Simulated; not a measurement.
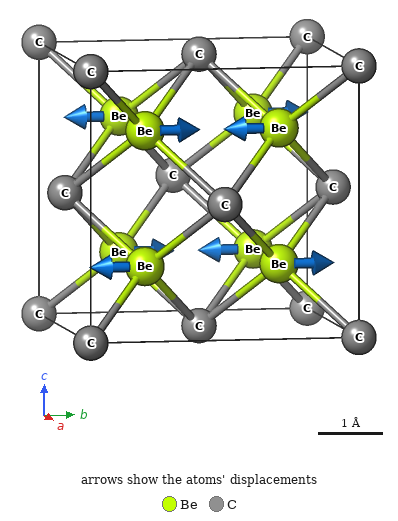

One vibrational mode of a crystal of Be2C (a generated structure) at the zone centre. The blue arrows are the displacements of the atoms (eigenvector over the root of the mass), of arbitrary overall length and sign. The picture is a ball-and-stick view of the conventional cell (4 times the calculation's cell), seen slightly off an axis. Lengths and directions refer to the drawn axes.

These are results of an electronic-structure code, DFT PBE, scalar-relativistic, plane waves, PAW, not measurements.

Input file:
```yaml
crystal:
  lattice:
    - [0.0, 2.1642529258, 2.1642529258]
    - [2.1642529258, 0.0, 2.1642529258]
    - [2.1642529258, 2.1642529258, 0.0]
  atoms:
    - { symbol: Be, position: [0.75, 0.75, 0.75] }
    - { symbol: Be, position: [0.25, 0.25, 0.25] }
    - { symbol: C, position: [0.0, 0.0, 0.0] }
basis:
  ecutwfc: 420
kpoints:
  mp_grid: { grid: [12, 12, 12] }
hamiltonian:
  xc: pbe
scf:
  occupations: { method: fixed }
output:
  eigenvalues: true
phonons:
  method: dfpt
  dielectric: true
  rigid_motions: translations
  eigenvectors: true
  qmesh: [4, 4, 4]
  temperatures: { t_max: 1000, t_step: 100 }
  qpath:
    path:
      - [[0.0, 0.0, 0.0], [0.5, 0.0, 0.5], [0.625, 0.25, 0.625]]
      - [[0.375, 0.375, 0.75], [0.0, 0.0, 0.0], [0.5, 0.5, 0.5], [0.5, 0.25, 0.75], [0.5, 0.0, 0.5]]
    npoints: 8
```

Run as
```bash
dft run input.yaml --threads 1 --pin off --max-ram 2560MiB --backend cpu --events-out ev --progress --plain --runs-dir out
```

Frequencies are those without the non-analytic (LO–TO) term.

Give the symmetry, activity and frequency of this mode.

This is the T₂g mode (triply degenerate; one member of the set is drawn) at 86.3 meV, the highest optical level, Raman-active by symmetry. The C atoms stay at rest; atoms of one kind move against one another, with no net shift of their sublattice.

The PBE phonon run behind this took 7.5 min of wall time on one thread of Intel Xeon at 2.5 GHz (Skylake/Cascade Lake), with a peak memory of 1 GiB. The host was shared, and the program was a development build.
